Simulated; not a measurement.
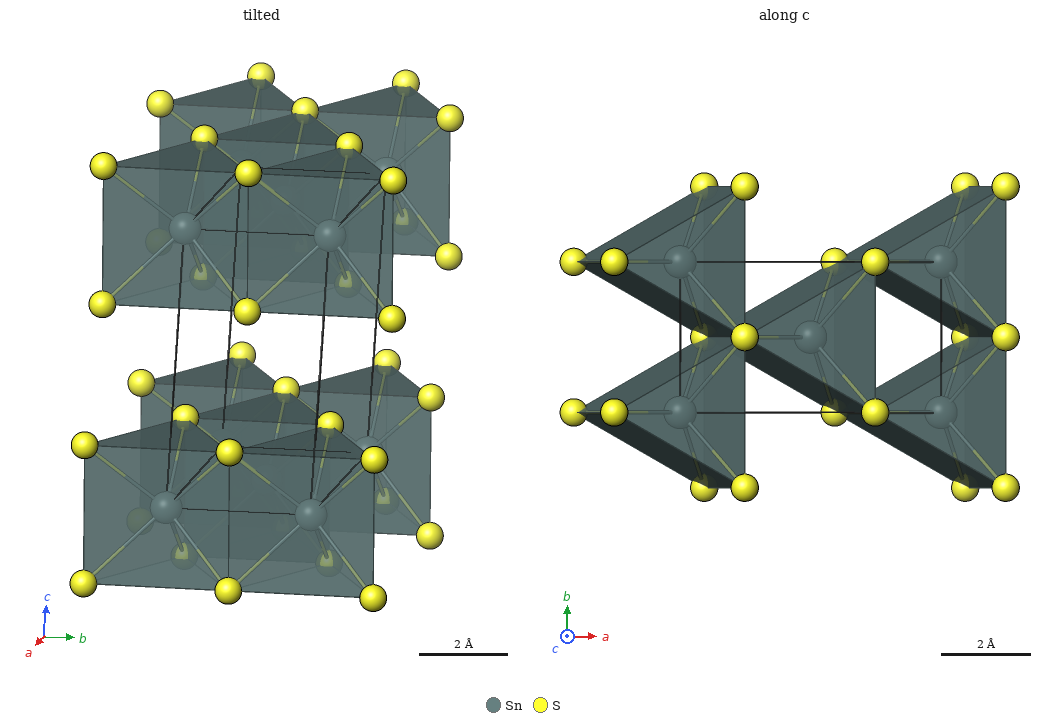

Polyhedral representation of a periodic structure, projected slightly off an axis and along the c axis. The wireframe shows the conventional unit cell. A few atoms beyond the faces are included.

SnS2, space group Cm (No. 8), a = 6.199 Å, b = 3.387 Å, c = 6.423 Å, α = 90.00°, β = 108.77°, γ = 90.00°. The structure comes from a structure type filled with these elements by a generator (whether the compound takes this form wasn't checked). The cell was then strained or its atoms displaced on purpose. A calculation with the program used it as input.

This one geometry was computed with an electronic-structure code (DFT, plane waves, PAW) at three levels of theory: r2SCAN, HSE06 and PBE.

> Which level gives the highest pressure at this volume, and what does that say about its equilibrium volume?

Highest: PBE (7.6 GPa), which points to the largest equilibrium volume. Lowest, with the smallest volume: HSE06 (4.3 GPa). Levels within 0.5 GPa of each other can't be told apart.

> How does the band gap change with the level of theory?

PBE: a gap of 0.35 eV, indirect; r2SCAN: a gap of 0.59 eV, indirect; HSE06: a gap of 1.03 eV, indirect.

> Collect the results in a table.

| level | cutoff (eV) | k-mesh of the run's cell | gap (eV) | pressure (GPa) |
| --- | --- | --- | --- | --- |
| r2SCAN | 500 | 8×8×8 | 0.59 | 5.6 |
| HSE06 | 420 | 6×6×6 | 1.03 | 4.3 |
| PBE | 420 | 8×8×8 | 0.35 | 7.6 |

Gaps are taken on the k-mesh, the band path or extra points of each run.

Wall-clock times with 3 atoms in the input: PBE single point, 6.5 s; r2SCAN single point, 14 s; HSE06 single point, 2.2 min. They ran on 4 threads (processor not recorded). Each time covers all that its run computed. The program was a development build.
